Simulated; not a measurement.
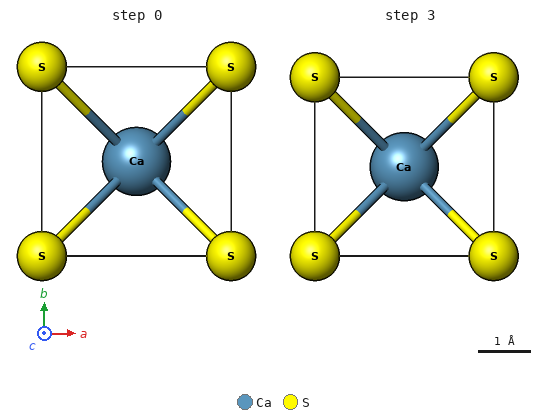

The structure of crystalline CaS (a generated structure, set up in Pm-3m) (coarse preliminary run) before (left) and after (right) a relaxation, at one scale.

The picture is a ball-and-stick view of the cell of the calculation, seen along the c axis.

Computed with an electronic-structure code, DFT PBE, scalar-relativistic, plane waves, PAW. Set-up: plane-wave cutoff 420 eV; k-point mesh 6 × 6 × 6; occupations gaussian; smearing width 0.1 eV; no spin polarisation; cell and atoms relaxed; force threshold 0.04 eV/Å; at most 70 steps.

Describe what moved and what it gained.

The atoms keep their places relative to the cell (all moves are under 0.005 Å). The drawn cell changes as follows: a = b = c 3.688 → 3.483 Å (−5.5 %); the volume changes by −15.7 %. Near-neighbour distances that change, for instance: Ca–Ca 3.688 → 3.483 Å, Ca–S 3.194 → 3.017 Å. The space group stays Pm-3m (No. 221). Over 2 accepted moves (3 points after the start) the energy falls by 0.194 eV per cell of the calculation. All forces vanish by symmetry, so only the cell relaxes. Pressure: −7.05 GPa at the start and 0.29 GPa at the end. At 1 point the geometry stayed and the basis and grid were re-selected for the new cell (energy shift of 0.2 meV per cell of the calculation at most each time).

Timing: the PBE cell relaxation behind this (2 atoms in its input) needed 3.9 s on one thread of Intel Xeon Platinum 8259CL (Skylake/Cascade Lake), with a peak memory of 0.36 GiB. The command was `dft run input.yaml --threads 1 --pin off --max-ram 2048MiB --backend cpu --events-out ev --progress --plain --runs-dir out`. The host was shared with other jobs. The program was a development build.
